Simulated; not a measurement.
System: Ta.

Method: a formula put on the sites of a structure type, uncorrected energy per atom over the elements' standard states (H N O F Cl as gases), plane-wave PAW DFT, cell and atoms relaxed at 0 K and 0 GPa, spin start parallel or as listed, metals to 4 meV/atom. Level: r2SCAN, no spin polarisation.

- wave cutoff: 500 eV

The names give the starting types; a cell can relax into another structure.

Predict the energy above the element's standard state of each starting structure type. The cases: trigonal selenium type; diamond type; beta-tin type.

The lowest is trigonal selenium type; the next, beta-tin type, is 0.784 eV/atom higher.

```csv
starting structure type,energy above the element's standard state (eV/atom),volume per atom (Å³),final space group number
trigonal selenium type,0.001,18.04,229
diamond type,3.129,27.77,227
beta-tin type,0.785,19.33,141
```

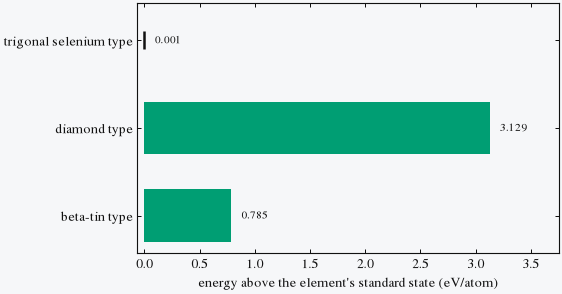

Run times: 3 timed runs behind this (r2SCAN cell relaxation) took 77 s to 6.1 min of wall time each, on one thread (processor not recorded). The program was a development build.
